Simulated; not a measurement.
**Al₇Cu: a changed input and its effect**

System: Al₇Cu (Fm-3m, 8 atoms in the cell).
Method of the first run: DFT PBE, scalar-relativistic, plane waves, PAW, no spin polarisation.

The structure was made by a generator, so it may or may not be a known phase. Text and figures count atoms from 1; the logs count them from 0 in places.

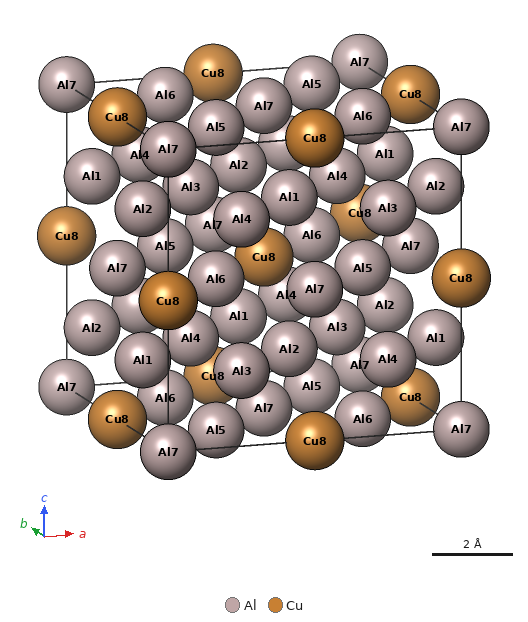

Fig. 1: The input geometry (spheres-only view of the cell 4 times as large as that of the calculation, set on its symmetry axes, seen slightly off an axis; atoms are numbered from 1 in the order of the input).

### Input file, the first run
```yaml
crystal:
  lattice:
    - [0.0, 3.8985210993, 3.8985210993]
    - [3.8985210993, 0.0, 3.8985210993]
    - [3.8985210993, 3.8985210993, 0.0]
  atoms:
    - { symbol: Al, position: [0.5, 0.0, 0.0] }
    - { symbol: Al, position: [0.0, 0.5, 0.5] }
    - { symbol: Al, position: [0.0, 0.5, 0.0] }
    - { symbol: Al, position: [0.5, 0.0, 0.5] }
    - { symbol: Al, position: [0.0, 0.0, 0.5] }
    - { symbol: Al, position: [0.5, 0.5, 0.0] }
    - { symbol: Al, position: [0.0, 0.0, 0.0] }
    - { symbol: Cu, position: [0.5, 0.5, 0.5] }
basis:
  ecutwfc: 420
kpoints:
  mp_grid: { grid: [8, 8, 8] }
hamiltonian:
  xc: pbe
scf:
  occupations: { method: gaussian, width: 0.1 }
output:
  forces: true
  stress: true
  eigenvalues: true
```

Command:
```bash
dft run input.yaml --threads 1 --pin off --max-ram 2048MiB --backend cpu --events-out ev --progress --plain --runs-dir out
```

Hardware: 1 thread of Intel Xeon @ 3.00GHz (Skylake/Cascade Lake), 64 GiB of memory available, shared host.

### Output, shortened to warnings, some set-up lines, iterations and results (the first run)
```
Basis set: ecut = 420 eV, 2277 PW (Γ), exchange–correlation on 80×80×80 points (8 copies of the dense FFT grid, shifted against one another)
Symmetry: 48 space group operations
k-points: 29 of 512
Initial density: superposition of atomic densities (neutral atoms: chi_scale 0, normalization atom), corrected by the library's trained network
[...]
SCF iter   1: F=—  HF=-10387.691620 eV  |F-HF|=—  |Δ(HF+E_count)|=         —  Δρ=2.21e-3  dr2=8.60e-3  ethr=1.77e-3  ⟨swp⟩=8.2  Hψ=4262  notcnv=0  defer=1
SCF iter   2: F=—  HF=-10387.692158 eV  |F-HF|=—  |Δ(HF+E_count)|=   5.38e-4  Δρ=1.21e-3  dr2=2.73e-3  ethr=2.15e-5  ⟨swp⟩=1.2  Hψ=1065  notcnv=0  defer=1
SCF iter   3: F=—  HF=-10387.691816 eV  |F-HF|=—  |Δ(HF+E_count)|=   3.42e-4  Δρ=1.04e-3  dr2=1.39e-3  ethr=6.83e-6  ⟨swp⟩=2.5  Hψ=1308  notcnv=0  defer=1
SCF iter   4: F=—  HF=-10387.691569 eV  |F-HF|=—  |Δ(HF+E_count)|=   2.47e-4  Δρ=1.18e-4  dr2=2.53e-5  ethr=3.47e-6  ⟨swp⟩=2.1  Hψ=1029  notcnv=0  defer=1
SCF iter   5: F=—  HF=-10387.691558 eV  |F-HF|=—  |Δ(HF+E_count)|=   1.11e-5  Δρ=3.11e-5  dr2=8.19e-7  ethr=6.33e-8  ⟨swp⟩=2.0  Hψ=1157  notcnv=0  defer=1
SCF iter   6: F=-10387.691558 eV  HF=-10387.691558 eV  |F-HF|=2.16e-8  |Δ(HF+E_count)|=   3.40e-8  Δρ=9.18e-6  dr2=5.80e-8  ethr=2.50e-10  ⟨swp⟩=8.2  Hψ=3443  notcnv=0
SCF 1 converged in 6 iterations: F = -10387.691558 eV  dr2 = 5.80e-8
SCF converged after 6 iterations
Free energy (F): -10387.691558 eV
Harris-Foulkes:  -10387.691558 eV  (|F-HF|=2.16e-8)
Internal energy: -10387.680274 eV  (E = F + TS)
E sigma→0 (E₀):  -10387.685916 eV
Entropy (-TS):   -0.011284 eV (-1.410 meV/atom)
Fermi energy:    9.625531 eV
--- Per-component energies (eV) ---
  E_band       = -405.175551
  E_kinetic    = 467.832510
  E_local      = -6474.090224  (includes V_loc(G=0)·N_el)
  E_nonlocal   = 460.450022
  E_hartree    = 2969.370352
  E_xc         = -371.620924
  E_vxc        = -323.416634  (∫ρ·V_xc dr)
  E_paw        = -4933.282762  (= ΣΔE_a)
  E_vpaw       = -474.672699  (= ΣTr[D̂ρ^β])
  E_aug_tail   = 0.000269  (compensation charges beyond the density's cutoff)
  E_ewald      = -2506.339517
  E_smearing   = -0.011284  (= −TS)
  E_closure    = -0.000000  (closes the sum)
  Σ components = -10387.691558   (vs F -10387.691558, Δ=0.00e0)
--- Forces (eV/Å), atoms counted from 1 ---
  atom   1  Al    -0.00000000     0.00000000     0.00000000
  atom   2  Al    -0.00000000    -0.00000000     0.00000000
  atom   3  Al     0.00000000     0.00000000    -0.00000000
  atom   4  Al     0.00000000    -0.00000000    -0.00000000
  atom   5  Al     0.00000000     0.00000000     0.00000000
  atom   6  Al     0.00000000    -0.00000000    -0.00000000
  atom   7  Al    -0.00000000     0.00000000     0.00000000
  atom   8  Cu     0.00000000     0.00000000     0.00000000
  max |Σ_I F_I| component: 2.79e-28 eV/Å
--- Stress (GPa, compression-positive) ---
        6.134150      -0.000000       0.000000
        0.000000       6.134150       0.000000
        0.000000      -0.000000       6.134150
  P = ⅓ Tr σ = 6.1342 GPa (61.342 kbar)
```

For the second run the input was changed thus:
```diff
-    - [0.0, 3.8985210993, 3.8985210993]
-    - [3.8985210993, 0.0, 3.8985210993]
-    - [3.8985210993, 3.8985210993, 0.0]
+    - [0.0, 4.0191697223, 4.0191697223]
+    - [4.0191697223, 0.0, 4.0191697223]
+    - [4.0191697223, 4.0191697223, 0.0]
```

What does this change do to the results?

With the same functional and potentials, the second run lies 13.5 meV per atom lower. The pressure goes from 6.13 to −2.37 GPa. The volume per atom goes from 14.81 to 16.23 Å³. The number of SCF iterations is the same. The plane waves at Γ go from 2277 to 2637.

### Output, shortened to warnings, some set-up lines, iterations and results (the second run)
```
Basis set: ecut = 420 eV, 2637 PW (Γ), exchange–correlation on 80×80×80 points (8 copies of the dense FFT grid, shifted against one another)
Symmetry: 48 space group operations
k-points: 29 of 512
Initial density: superposition of atomic densities (neutral atoms: chi_scale 0, normalization atom), corrected by the library's trained network
[...]
SCF iter   1: F=—  HF=-10387.799288 eV  |F-HF|=—  |Δ(HF+E_count)|=         —  Δρ=2.08e-3  dr2=8.50e-3  ethr=1.77e-3  ⟨swp⟩=8.1  Hψ=4207  notcnv=0  defer=1
SCF iter   2: F=—  HF=-10387.800149 eV  |F-HF|=—  |Δ(HF+E_count)|=   8.61e-4  Δρ=1.03e-3  dr2=2.84e-3  ethr=2.13e-5  ⟨swp⟩=1.4  Hψ=1077  notcnv=0  defer=1
SCF iter   3: F=—  HF=-10387.799723 eV  |F-HF|=—  |Δ(HF+E_count)|=   4.26e-4  Δρ=9.44e-4  dr2=1.40e-3  ethr=7.09e-6  ⟨swp⟩=2.4  Hψ=1260  notcnv=0  defer=1
SCF iter   4: F=—  HF=-10387.799487 eV  |F-HF|=—  |Δ(HF+E_count)|=   2.36e-4  Δρ=1.20e-4  dr2=3.51e-5  ethr=3.50e-6  ⟨swp⟩=2.2  Hψ=1089  notcnv=0  defer=1
SCF iter   5: F=—  HF=-10387.799614 eV  |F-HF|=—  |Δ(HF+E_count)|=   1.27e-4  Δρ=3.09e-5  dr2=1.17e-6  ethr=8.79e-8  ⟨swp⟩=2.0  Hψ=1164  notcnv=0  defer=1
SCF iter   6: F=-10387.799614 eV  HF=-10387.799614 eV  |F-HF|=6.93e-9  |Δ(HF+E_count)|=   2.45e-7  Δρ=4.92e-6  dr2=2.67e-8  ethr=2.50e-10  ⟨swp⟩=7.0  Hψ=3565  notcnv=0
SCF 1 converged in 6 iterations: F = -10387.799614 eV  dr2 = 2.67e-8
SCF converged after 6 iterations
Free energy (F): -10387.799614 eV
Harris-Foulkes:  -10387.799614 eV  (|F-HF|=6.93e-9)
Internal energy: -10387.786776 eV  (E = F + TS)
E sigma→0 (E₀):  -10387.793195 eV
Entropy (-TS):   -0.012839 eV (-1.605 meV/atom)
Fermi energy:    8.547792 eV
--- Per-component energies (eV) ---
  E_band       = -436.290184
  E_kinetic    = 456.840916
  E_local      = -6587.945686  (includes V_loc(G=0)·N_el)
  E_nonlocal   = 461.063651
  E_hartree    = 3013.879764
  E_xc         = -366.454920
  E_vxc        = -316.649459  (∫ρ·V_xc dr)
  E_paw        = -4934.067313  (= ΣΔE_a)
  E_vpaw       = -477.355589  (= ΣTr[D̂ρ^β])
  E_aug_tail   = 0.000290  (compensation charges beyond the density's cutoff)
  E_ewald      = -2431.103477
  E_smearing   = -0.012839  (= −TS)
  E_closure    = -0.000000  (closes the sum)
  Σ components = -10387.799614   (vs F -10387.799614, Δ=0.00e0)
--- Forces (eV/Å), atoms counted from 1 ---
  atom   1  Al    -0.00000000    -0.00000000     0.00000000
  atom   2  Al    -0.00000000     0.00000000     0.00000000
  atom   3  Al     0.00000000     0.00000000     0.00000000
  atom   4  Al     0.00000000     0.00000000    -0.00000000
  atom   5  Al    -0.00000000     0.00000000     0.00000000
  atom   6  Al    -0.00000000    -0.00000000    -0.00000000
  atom   7  Al    -0.00000000     0.00000000     0.00000000
  atom   8  Cu     0.00000000     0.00000000     0.00000000
  max |Σ_I F_I| component: 2.52e-28 eV/Å
--- Stress (GPa, compression-positive) ---
       -2.370277       0.000000       0.000000
        0.000000      -2.370277      -0.000000
        0.000000      -0.000000      -2.370277
  P = ⅓ Tr σ = -2.3703 GPa (-23.703 kbar)
```

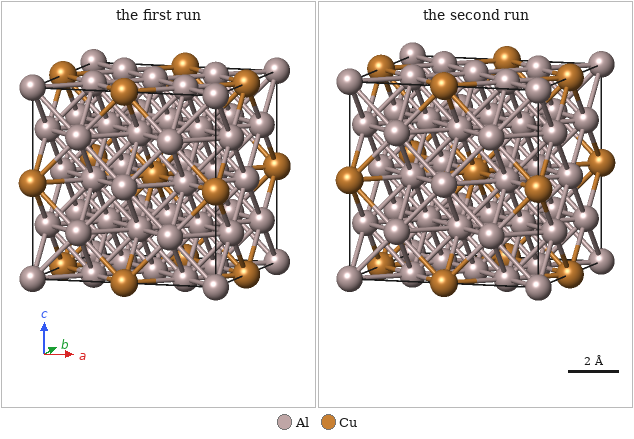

Fig. 2: The two input geometries at one scale (ball-and-stick view of the cell 4 times as large as that of the calculation, set on its symmetry axes, seen slightly off an axis). The atoms keep their places relative to the cell (all moves are under 0.005 Å). The drawn cell changes as follows: a = b = c 7.797 → 8.038 Å (+3.1 %); the volume changes by +9.6 %. Among the contacts that change: Al–Cu 2.757 → 2.842 Å, Al–Al 2.757 → 2.842 Å.

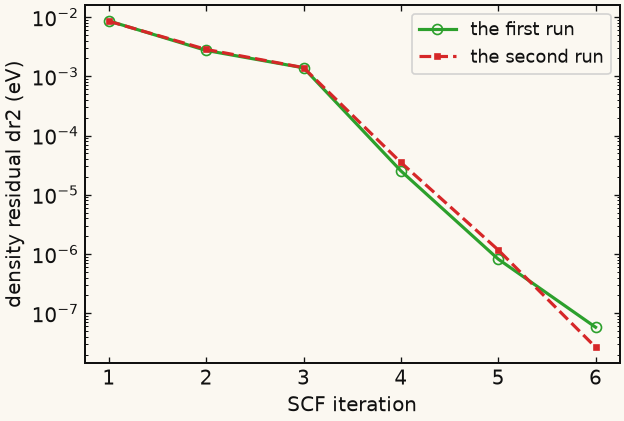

Fig. 3: Convergence of the two runs: density residual dr2 against the SCF iteration. The first run takes 6 iterations in all, and the second run takes 6.

### The two runs side by side

| quantity | the first run | the second run |
| --- | --- | --- |
| outcome | converged | converged |
| free energy per atom (eV) | −1298.4614 | −1298.4750 |
| energy per atom, smearing taken to zero (eV) | −1298.4607 | −1298.4741 |
| gap on the mesh (eV) | 0.00 | 0.00 |
| pressure (GPa) | 6.13 | −2.37 |
| volume per atom (Å³) | 14.81 | 16.23 |
| largest force (eV/Å) | 0.000 | 0.000 |
| SCF iterations | 6 | 6 |
| irreducible k-points | 29 | 29 |
| plane waves at Γ | 2277 | 2637 |
| wall time (shared host) | 4.7 s | 5 s |

For the first run: The cell is under a pressure of 6.1 GPa at this level, so it is not at its volume of zero pressure.
